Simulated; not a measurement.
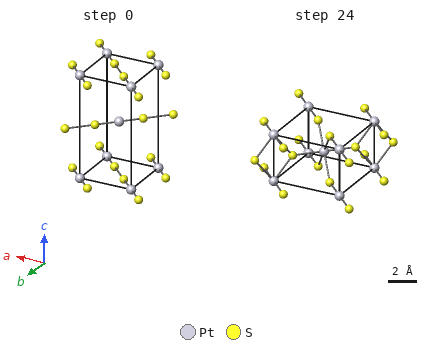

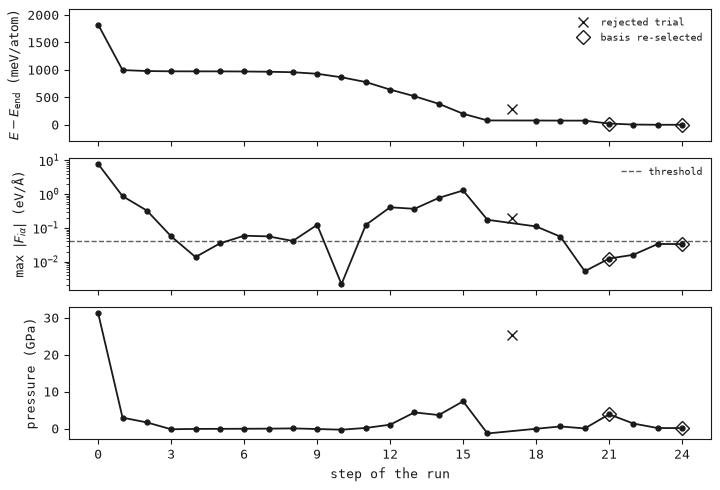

First and last geometry of a relaxation of crystalline PtS$_{2}$ (a generated structure, set up in P4_2/mnm) (coarse preliminary run), with the history of the run. The picture is a ball-and-stick view of the cell of the calculation, seen from a free direction.

Level of theory: DFT PBE, scalar-relativistic, plane waves, PAW.

The input:
```yaml
crystal:
  lattice:
    - [4.29350694, 0.0, 0.0]
    - [0.0, 4.29350694, 0.0]
    - [0.0, 0.0, 8.40105661]
  atoms:
    - { symbol: Pt, position: [0.0, 0.0, 0.0] }
    - { symbol: Pt, position: [0.5, 0.5, 0.5] }
    - { symbol: S, position: [0.69142684, 0.30857316, 0.0] }
    - { symbol: S, position: [0.30857316, 0.69142684, 0.0] }
    - { symbol: S, position: [0.19142684, 0.19142684, 0.5] }
    - { symbol: S, position: [0.80857316, 0.80857316, 0.5] }
basis:
  ecutwfc: 420
kpoints:
  mp_grid: { grid: [4, 4, 2] }
hamiltonian:
  xc: pbe
scf:
  occupations: { method: gaussian, width: 0.1 }
  lower_state_search: "off"
output:
  forces: true
  stress: true
  eigenvalues: true
relax:
  adjacent_minimum: "off"
  f_tol: 0.04
  max_steps: 70
  cell: { stress_tol: 0.4 }
```

Launched with:
```bash
dft run input.yaml --threads 1 --pin off --max-ram 2560MiB --backend cpu --events-out ev --progress --plain --runs-dir out
```

What do the curves and the structures tell?

Answer. It converged. The energy falls by 1823 meV per atom in 21 accepted moves (24 points after the start). The largest force component goes from 7.8 to 0.033 eV/Å. Pressure: 31.20 GPa at the start and 0.15 GPa at the end. The line search rejected the trial step at point 17 of the run, counted from 0. The SCF was repeated twice at an unchanged geometry on a basis and grid sized afresh for the cell, which shifted the energy by 53.7 meV per atom at most. The largest moves relative to the cell, 0.026 Å, are those of S3, S4, S5 and S6. S6 goes along [1 1 0]. Pt stays in place. Cell: a = b 4.294 → 5.510 Å (+28.3 %), c 8.401 → 3.779 Å (−55.0 %). Volume −25.9 %. Among the contacts that change: Pt1–S5 4.358 → 2.391 Å, S3–S4 2.325 → 2.931 Å, Pt1–S3 1.874 → 2.431 Å. New near contacts form: Pt1–S5 (4.36 → 2.39 Å), Pt1–S6 (4.36 → 2.39 Å), Pt2–S3 (4.36 → 2.39 Å), Pt2–S4 (4.36 → 2.39 Å). The space group stays P4_2/mnm (No. 136).

```
step  E − E(0), meV/atom  largest force component, eV/Å  pressure, GPa  volume, Å³/atom                      note
   0                0.00                         7.7592          31.20           25.811                          
   1             -825.74                         0.8755           2.97           28.452                          
   2             -843.26                         0.3273           1.68           28.311                          
   3             -848.61                         0.0563          -0.17           28.698                          
   4             -849.07                         0.0138          -0.08           28.393                          
   5             -849.40                         0.0349          -0.06           28.082                          
   6             -851.70                         0.0591          -0.04           26.672                          
   7             -856.08                         0.0563          -0.01           25.315                          
   8             -864.84                         0.0412           0.06           24.000                          
   9             -893.39                         0.1236          -0.10           22.752                          
  10             -957.19                         0.0022          -0.29           21.657                          
  11            -1043.96                         0.1230           0.19           20.489                          
  12            -1181.60                         0.4099           1.07           19.331                          
  13            -1302.11                         0.3681           4.40           18.151                          
  14            -1440.42                         0.7769           3.67           18.110                          
  15            -1621.75                         1.2872           7.40           17.730                          
  16            -1743.57                         0.1747          -1.31           18.534                          
  17            -1540.83                         0.1975          25.28           16.266                  rejected
  18            -1744.61                         0.1111          -0.04           18.344                          
  19            -1746.51                         0.0553           0.59           18.291                          
  20            -1746.95                         0.0053           0.05           18.354                          
  21            -1800.63                         0.0124           3.88           18.354  same geometry, new basis
  22            -1818.40                         0.0161           1.38           18.810                          
  23            -1822.41                         0.0336           0.15           19.125                          
  24            -1822.54                         0.0334           0.15           19.125  same geometry, new basis
```

Limits of the set-up: the k-point mesh may be coarse for a cell with partly filled bands; without a dispersion correction the spacing of layers or molecules that only dispersion holds together is unreliable.

The PBE cell relaxation behind this (6 atoms in its input) took 99 s of wall time on one thread of Arm Neoverse V2, with a peak memory of 0.4 GiB. The host was shared with other jobs. The program was a development build.
